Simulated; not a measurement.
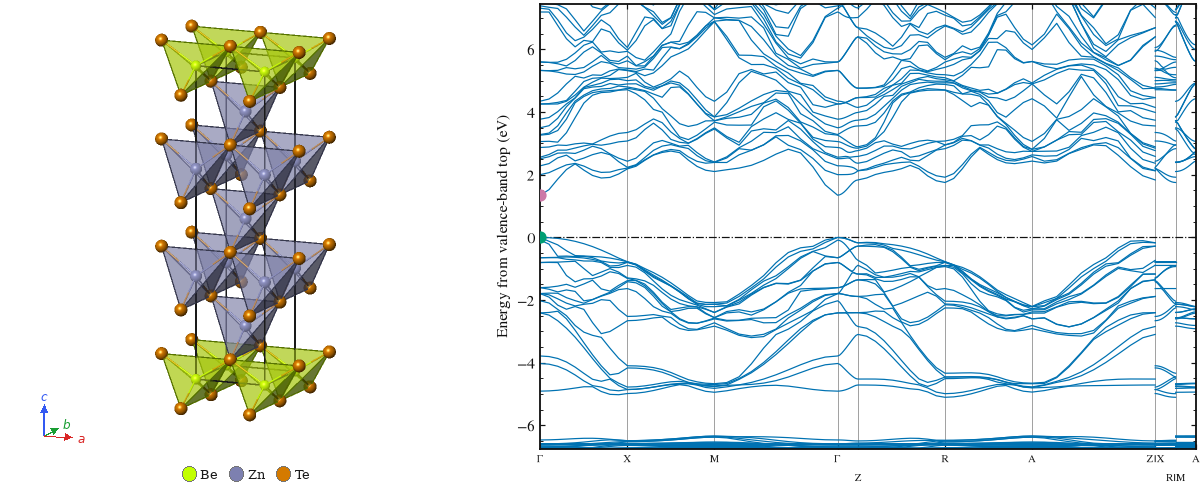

Band structure of BeZn5Te6, space group P-4m2, 12 atoms in the cell, beside the structure. Computed with an electronic-structure code: DFT PBE, scalar-relativistic, plane waves, PAW, no spin polarisation, 6×6×2 k mesh, 420 eV cutoff, Gaussian smearing of 0.02 eV. Energies are counted from the top of the valence band.

A semiconductor. The gap along this path is 1.35 eV and direct: both edges lie at Γ. Two bands meet at the valence-band top at Γ: it is doubly degenerate (spin aside). The next level lies only 0.08 eV lower. The top valence band spans 2.2 eV and the lowest conduction band 1.6 eV. The direct gaps are 2.53 eV at R, 4.18 eV at M and 1.35 eV at Γ.

The structure is an invented one, so it need not be a known or stable phase. Spin-orbit coupling is left out, which matters for Te.

Time and hardware: the PBE single point behind this (12 atoms in its input) took 37 s on 4 threads of AMD EPYC 9R45 (Zen 5), with a peak memory of 2.5 GiB. The host was shared, so the time is rough. The program was a development build.
